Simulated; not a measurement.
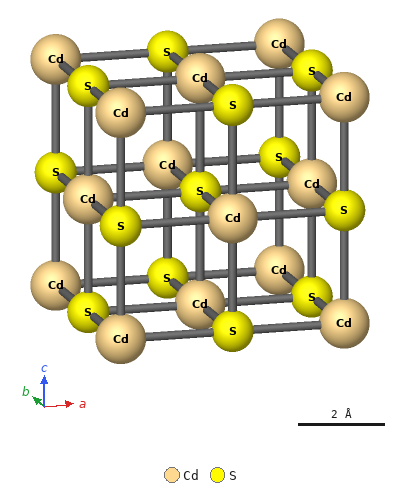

**Figure 1.** The structure as given in the input (ball-and-stick view of the cell 4 times as large as that of the calculation, set on its symmetry axes, seen slightly off an axis).

**CdS: single-point calculation**

CdS (2 atoms in the cell), computed with DFT, PBEsol, plane waves, PAW, no spin polarisation.

The structure was built on a prototype by a generator. The geometry comes from this level: r2SCAN.

**Input**
```yaml
crystal:
  lattice:
    - [0.0, 2.7267765442, 2.7267765442]
    - [2.7267765442, 0.0, 2.7267765442]
    - [2.7267765442, 2.7267765442, 0.0]
  atoms:
    - { symbol: Cd, position: [0.0, 0.0, 0.0] }
    - { symbol: S, position: [0.5, 0.5, 0.5] }
kpoints:
  mp_grid: { grid: [6, 6, 6] }
hamiltonian:
  xc: pbesol
scf:
  occupations: { method: fixed }
  n_extra_bands: 4
output:
  forces: true
  stress: true
  eigenvalues: true
  write_density: true
  write_potential: true
  elf: true
  volumetric_format: npy
```

Machine: 4 threads of an Arm (aarch64) CPU, shared host.

Launched with:
```bash
dft run input.yaml --threads 4 --pin off --max-ram 3686MiB --backend cpu --events-out ev --progress --plain --runs-dir out
```

**Log**
```
scf.n_extra_bands = 4 over 13 filled bands (N_el = 26.0): the run solves 17 bands
Engine: dft, aarch64-unknown-linux-gnu
Pseudopotentials: kind: paw
Pseudopotential: Cd, paw, valence charge 20, recommended cutoff 420 eV (normal), Cd.paw
Pseudopotential: S, paw, valence charge 6, recommended cutoff 420 eV (normal), S.paw
Functional definition: PBEsol
  exchange = pbesol_x
  correlation = pbesol_c
Crystal: 2 atoms, lattice volume = 40.549 Å³
Basis set: ecut = 420 eV, 821 PW (Γ), exchange–correlation on 54×54×54 points (8 copies of the dense FFT grid, shifted against one another)
Bands: 17, of which v1, the nominal top of the filled ones, is band 13 counted from 1 (12 counted from 0)
Symmetry: 48 space group operations
Space group: Fm-3m (ITA 225), of the structure as read, at distance tolerance 3.4e-5 Å
k-points: 16 of 216
Non-local potential: Cd, projectors of the file, l = 0: 3, l = 1: 2, l = 2: 2, l = 3: 1
Non-local potential: S, projectors of the file, l = 0: 2, l = 1: 2, l = 2: 2
PAW form: soft (Blöchl's): semilocal exchange-correlation on the pseudo side does not see the compensation charge
PAW frozen core: Cd, regenerated for the run's functional, and the local potential with it (the file was generated under x = pbe(κ = 0.804, μ = 0.2195149727645171), c = pbe(β = 0.06672455060314922))
PAW frozen core: S, regenerated for the run's functional, and the local potential with it (the file was generated under x = pbe(κ = 0.804, μ = 0.2195149727645171), c = pbe(β = 0.06672455060314922))
PAW one-centre angular grid: Cd, 590 points (default); XC on 64 Gauss nodes
PAW one-centre angular grid: S, 110 points (default); XC on 64 Gauss nodes
Initial density: superposition of atomic densities (neutral atoms: chi_scale 0, normalization atom), corrected by the library's trained network
Initial wavefunctions: pseudopotential atomic-orbital guess
Functional: x = pbesol(κ = 0.804, μ = 0.12345679012345678), c = pbesol(β = 0.046)
SCF iter   1: F=—  HF=-9070.044303 eV  |F-HF|=—  |Δ(HF+E_count)|=         —  Δρ=5.12e-3  dr2=1.22e-2  ethr=1.77e-3  ⟨swp⟩=4.4  Hψ=1136  notcnv=0  defer=28
preconditioner: auto → none  [insulator: Δε(μ)=0.067 eV  Ē_g=12.394 eV  n_scr=14 (ndim 8)  ℏωp=24.7 eV  f_vac=0.004  ε∞_Penn≈5.0]
SCF iter   2: F=—  HF=-9070.040883 eV  |F-HF|=—  |Δ(HF+E_count)|=   3.42e-3  Δρ=1.07e-3  dr2=2.25e-4  ethr=4.68e-5  ⟨swp⟩=2.0  Hψ=566  notcnv=0  defer=30
SCF iter   3: F=—  HF=-9070.040882 eV  |F-HF|=—  |Δ(HF+E_count)|=   9.65e-7  Δρ=4.40e-4  dr2=5.24e-5  ethr=8.64e-7  ⟨swp⟩=2.4  Hψ=454  notcnv=0  defer=26
SCF iter   4: F=—  HF=-9070.040894 eV  |F-HF|=—  |Δ(HF+E_count)|=   1.21e-5  Δρ=1.72e-4  dr2=1.40e-5  ethr=2.02e-7  ⟨swp⟩=2.0  Hψ=383  notcnv=0  defer=1
iter 5 did not close the SCF: its close was put off for the readings that it lacked (scf_convergence_deferred on its scf_iter line)
SCF iter   5: F=-9070.040890 eV  HF=-9070.040890 eV  |F-HF|=2.28e-8  |Δ(HF+E_count)|=   4.40e-6  Δρ=1.61e-5  dr2=4.57e-8  ethr=5.38e-8  ⟨swp⟩=2.0  Hψ=399  notcnv=0  defer=1
SCF iter   6: F=-9070.040890 eV  HF=-9070.040890 eV  |F-HF|=3.97e-10  |Δ(HF+E_count)|=   2.84e-8  Δρ=2.51e-6  dr2=1.37e-9  ethr=1.76e-10  ⟨swp⟩=7.0  Hψ=1746  notcnv=0
SCF 1 converged in 6 iterations: F = -9070.040890 eV  dr2 = 1.37e-9
  greatest PAW one-centre occupation: 1.000 electrons in one spin orbital (limit 2), on the Cd atom at site 0 (counted from 0), in its partial waves of l = 0
SCF converged after 6 iterations
Free energy (F): -9070.040890 eV
Harris-Foulkes:  -9070.040890 eV  (|F-HF|=3.97e-10)
Internal energy: -9070.040890 eV  (E = F + TS)
E sigma→0 (E₀):  -9070.040890 eV
Fermi energy:    9.761798 eV
--- Per-component energies (eV) ---
  E_band       = -438.208979
  E_kinetic    = 610.874763
  E_local      = -3524.930563  (includes V_loc(G=0)·N_el)
  E_nonlocal   = 66.373030
  E_hartree    = 1631.744116
  E_xc         = -271.050954
  E_vxc        = -307.729028  (∫ρ·V_xc dr)
  E_paw        = -4599.078510  (= ΣΔE_a)
  E_vpaw       = -546.286731  (= ΣTr[D̂ρ^β])
  E_aug_tail   = 0.000014  (compensation charges beyond the density's cutoff)
  E_ewald      = -2984.376695
  E_core_change = 0.403909  (= ΣΔE_core)
  E_smearing   = -0.000000  (= −TS)
  E_closure    = -0.000000  (closes the sum)
  Σ components = -9070.040890   (vs F -9070.040890, Δ=0.00e0)
--- Forces (eV/Å), atoms counted from 1 ---
  atom   1  Cd    -0.00000000     0.00000000     0.00000000
  atom   2  S      0.00000000    -0.00000000     0.00000000
  max |Σ_I F_I| component: 9.27e-30 eV/Å
--- Stress (GPa, compression-positive) ---
       -2.399386       0.000000      -0.000000
       -0.000000      -2.399386      -0.000000
        0.000000      -0.000000      -2.399386
  P = ⅓ Tr σ = -2.3994 GPa (-23.994 kbar)
--- Band table (eV; the first three rows and the last of 16) ---
  k-point 0: bands = ["-91.7236", "-52.8274", "-52.8274", "-52.8274", "-3.1246", "2.1305", "2.1305", "2.1332", "2.1332", "2.1332", "8.9686", "8.9686", "8.9686", "10.5910", "18.8372", "18.8372", "18.8372"]
  k-point 1: bands = ["-91.7236", "-52.8279", "-52.8275", "-52.8275", "-2.8833", "2.0467", "2.0467", "2.1023", "2.1857", "2.1857", "7.2616", "9.1475", "9.1475", "12.2506", "17.1252", "18.0897", "18.0897"]
  k-point 2: bands = ["-91.7236", "-52.8287", "-52.8277", "-52.8277", "-2.3062", "1.8868", "1.8868", "1.9771", "2.2941", "2.2941", "5.4888", "9.5386", "9.5386", "13.2441", "16.2569", "16.2569", "16.3542"]
  k-point 15: bands = ["-91.7236", "-52.8288", "-52.8284", "-52.8282", "-2.0672", "2.0370", "2.0584", "2.2531", "2.4194", "2.9678", "5.9243", "6.9179", "6.9832", "12.0966", "16.3993", "17.6273", "18.2645"]
```

**File rho_z.tsv**
```
# z_ang	rho[e/angstrom^3]
# format = dft-planar-average/11
# lattice	0.000000000	2.726776544	2.726776544
# lattice	2.726776544	0.000000000	2.726776544
# lattice	2.726776544	2.726776544	0.000000000
# sites	2
# site	48	0.000000000	0.000000000	0.000000000
# site	16	2.726776544	2.726776544	2.726776544
0.000000	1.635438e0
0.142824	1.552414e0
0.285648	1.330785e0
0.428472	1.038729e0
0.571295	7.531276e-1
0.714119	5.300321e-1
0.856943	3.908195e-1
0.999767	3.257478e-1
1.142591	3.087957e-1
1.285415	3.135919e-1
1.428239	3.221326e-1
1.571063	3.259896e-1
1.713886	3.245328e-1
1.856710	3.218077e-1
1.999534	3.218077e-1
2.142358	3.245328e-1
2.285182	3.259896e-1
2.428006	3.221326e-1
2.570830	3.135919e-1
2.713653	3.087957e-1
2.856477	3.257478e-1
2.999301	3.908195e-1
3.142125	5.300321e-1
3.284949	7.531276e-1
3.427773	1.038729e0
3.570597	1.330785e0
3.713421	1.552414e0
```

**File v_z.tsv**
```
# z_ang	v_es[eV]	v_tot[eV]
# format = dft-planar-average/11
# xc	pbesol
# density_cutoff_ev	1680
# datasets	Cd=:simpson_from_first_knot:soft:shift=-1031266	S=:simpson_from_first_knot:soft:shift=-322627
# lattice	0.000000000	2.726776544	2.726776544
# lattice	2.726776544	0.000000000	2.726776544
# lattice	2.726776544	2.726776544	0.000000000
# sites	2
# site	48	0.000000000	0.000000000	0.000000000
# site	16	2.726776544	2.726776544	2.726776544
0.000000	5.494539e0	-5.798509e0
0.142824	5.617317e0	-5.626729e0
0.285648	5.954944e0	-5.154768e0
0.428472	6.438220e0	-4.481134e0
0.571295	6.987224e0	-3.722276e0
0.714119	7.536660e0	-2.973683e0
0.856943	7.982658e0	-2.356914e0
0.999767	8.149626e0	-2.066557e0
1.142591	7.938743e0	-2.216887e0
1.285415	7.426016e0	-2.749383e0
1.428239	6.835458e0	-3.463227e0
1.571063	6.404101e0	-4.096193e0
1.713886	6.179508e0	-4.517051e0
1.856710	6.089661e0	-4.722279e0
1.999534	6.089661e0	-4.722279e0
2.142358	6.179508e0	-4.517051e0
2.285182	6.404101e0	-4.096193e0
2.428006	6.835458e0	-3.463227e0
2.570830	7.426016e0	-2.749383e0
2.713653	7.938743e0	-2.216887e0
2.856477	8.149626e0	-2.066557e0
2.999301	7.982658e0	-2.356914e0
3.142125	7.536660e0	-2.973683e0
3.284949	6.987224e0	-3.722276e0
3.427773	6.438220e0	-4.481134e0
3.570597	5.954944e0	-5.154768e0
3.713421	5.617317e0	-5.626729e0
```

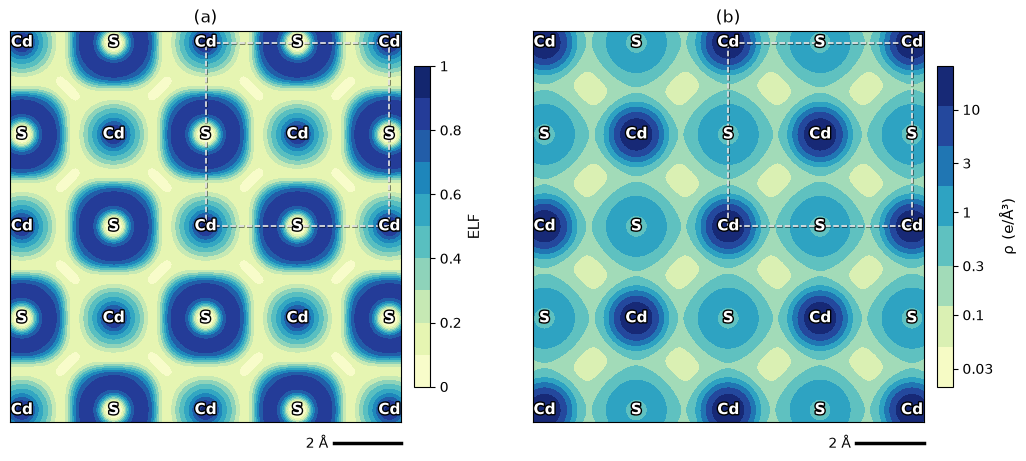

**Figure 2.** (a) ELF; (b) valence pseudo-density on the (100) plane of the conventional cell. Atoms in the plane: Cd and S. Cd–S (2.73 Å): ρ is about 0.28 e/Å³ halfway; the ELF peaks at about 0.85 in the valence shell of S, 0.8 Å from its nucleus, and drops to about 0.15 between the two atoms. Away from the nuclei the density in this plane falls to 0.07 e/Å³ at its lowest. The strong features right at Cd lie inside the PAW spheres (semicore, d or f shells) and say nothing about bonding. The plotted fields are those of the smooth pseudo-waves, so they aren't physical inside the PAW spheres.

**Key numbers**

```json
{"quantity": "outcome", "value": "converged"}
{"quantity": "space group (tolerance 0.01 Å)", "value": "Fm-3m (225)"}
{"quantity": "electrons treated", "value": "26"}
{"quantity": "free energy", "value": "−9070.0409 eV"}
{"quantity": "Fermi energy", "value": "9.762 eV"}
{"quantity": "gap on the k-point mesh", "value": "0.13 eV"}
{"quantity": "pressure", "value": "−2.40 GPa"}
{"quantity": "largest force (length of the vector)", "value": "under 0.001 eV/Å"}
{"quantity": "wall time", "value": "0.95 s (CPU time 2.1 s)"}
{"quantity": "peak memory", "value": "0.31 GiB"}
```
